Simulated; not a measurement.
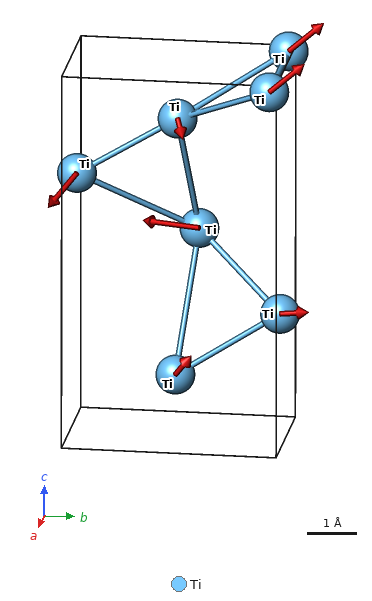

This is a relaxation of a crystal of Ti (a generated structure, set up in P1) (coarse preliminary run). The starting structure is drawn; red arrows show the displacements (the part carried along by the change of the cell is left out), magnified 5 times.

Style: ball-and-stick. Shown: the cell of the calculation, from a free direction.

The calculation used DFT PBE, scalar-relativistic, plane waves, PAW. Settings: plane-wave cutoff 420 eV; k-point mesh 8 × 6 × 4; occupations gaussian; smearing width 0.2 eV; no spin polarisation; cell and atoms relaxed; force threshold 0.025 eV/Å; at most 60 steps.

### What did the optimiser do to the structure, and how much energy did it gain?

Over 4 accepted moves (5 points after the start) the energy falls by 99.1 meV per atom. The largest force component goes from 1.4 to 0.003 eV/Å. Pressure: −1.29 GPa at the start and 0.02 GPa at the end. At 1 point the geometry stayed and the basis and grid were re-selected for the new cell (energy shift of 0.1 meV per atom at most each time). The largest move relative to the cell is that of a Ti atom, 0.28 Å along [−2 −3 0]. The drawn cell changes as follows: a 2.913 → 2.834 Å (−2.7 %), b 4.502 → 4.577 Å (+1.7 %), c 8.087 → 7.932 Å (−1.9 %), α 90.6° → 90.0°, β 90.2° → 90.0°, γ 91.2° → 90.0°; the volume changes by −2.9 %. Some distances before and after: Ti–Ti 3.337 → 2.998 Å, Ti–Ti 2.664 → 2.999 Å, Ti–Ti 3.255 → 2.998 Å, Ti–Ti 2.893 → 2.643 Å. The space group (tolerance 0.01 Å) goes from P1 (No. 1) to P6/mmm (No. 191).

Run time: the PBE cell relaxation behind this (6 atoms in its input) took 4 min (wall time) on one thread of Arm Neoverse V2, with a peak memory of 0.58 GiB. Launch command: `dft run input.yaml --threads 1 --pin off --max-ram 2560MiB --backend cpu --events-out ev --progress --plain --runs-dir out`. The host was shared, and the program was a development build.
